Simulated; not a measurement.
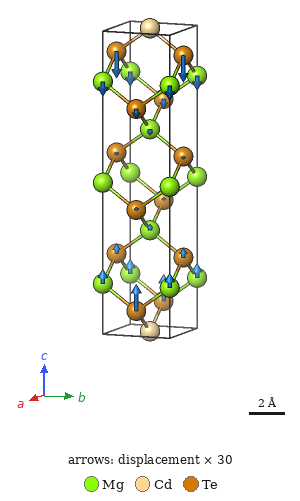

A relaxation of solid Mg$_{5}$CdTe$_{6}$ (a generated structure, set up in P-4m2) (coarse preliminary run). The starting structure is drawn; blue arrows show the displacements (the part carried along by the change of the cell is left out), magnified 30 times.

The picture is a ball-and-stick view of the cell of the calculation, seen slightly off an axis.

Computed with DFT PBE, scalar-relativistic, plane waves, PAW.

Input
```yaml
crystal:
  lattice:
    - [4.20916819, 0.0, 0.0]
    - [0.0, 4.20916819, 0.0]
    - [0.0, 0.0, 17.85798822]
  atoms:
    - { symbol: Mg, position: [0.0, 0.0, 0.83333333] }
    - { symbol: Mg, position: [0.5, 0.5, 0.66666667] }
    - { symbol: Mg, position: [0.0, 0.0, 0.5] }
    - { symbol: Mg, position: [0.5, 0.5, 0.33333333] }
    - { symbol: Mg, position: [0.0, 0.0, 0.16666667] }
    - { symbol: Cd, position: [0.5, 0.5, 0.0] }
    - { symbol: Te, position: [0.5, 0.0, 0.58333333] }
    - { symbol: Te, position: [0.0, 0.5, 0.41666667] }
    - { symbol: Te, position: [0.5, 0.0, 0.25] }
    - { symbol: Te, position: [0.0, 0.5, 0.08333333] }
    - { symbol: Te, position: [0.5, 0.0, 0.91666667] }
    - { symbol: Te, position: [0.0, 0.5, 0.75] }
basis:
  ecutwfc: 420
kpoints:
  mp_grid: { grid: [4, 4, 1] }
hamiltonian:
  xc: pbe
scf:
  occupations: { method: gaussian, width: 0.1 }
  lower_state_search: "off"
output:
  forces: true
  stress: true
  eigenvalues: true
relax:
  adjacent_minimum: "off"
  f_tol: 0.04
  max_steps: 70
  cell: { stress_tol: 0.4 }
```

Run as
```bash
dft run input.yaml --threads 1 --pin off --max-ram 2560MiB --backend cpu --events-out ev --progress --plain --runs-dir out
```

Atoms of which element are displaced furthest, and by how much?

Answer. Tellurium: up to 0.054 Å, against 0.030 Å for magnesium.

What did the optimiser do to the structure, and how much energy did it gain?

Answer. The largest moves relative to the cell, 0.054 Å, are those of Te10 and Te11. Te11 goes along −c. By element the largest moves are Te 0.054 Å, Mg 0.030 Å. Cd stays in place. The drawn cell changes as follows: a = b 4.209 → 4.607 Å (+9.5 %), c 17.858 → 19.516 Å (+9.3 %); the volume changes by +30.9 %. Near-neighbour distances that change, for instance: Cd6–Te10 2.578 → 2.851 Å, Mg2–Te12 2.578 → 2.816 Å, Mg1–Te11 2.578 → 2.806 Å. The space group stays P-4m2 (No. 115). The energy falls by 358 meV per atom in 3 accepted moves (4 points after the start). Largest force component: 0.93 eV/Å at the start, 0.016 eV/Å at the end. The pressure goes from 17.25 to 0.28 GPa. The SCF was repeated once at an unchanged geometry on a basis and grid sized afresh for the cell, which shifted the energy by 2.0 meV per atom at most.

Timing: the PBE cell relaxation behind this (12 atoms in its input) took 2.9 min (wall time) on one thread of Intel Xeon at 2.5 GHz (Skylake/Cascade Lake), with a peak memory of 0.72 GiB. The host was shared, so the time is rough. The program was a development build.
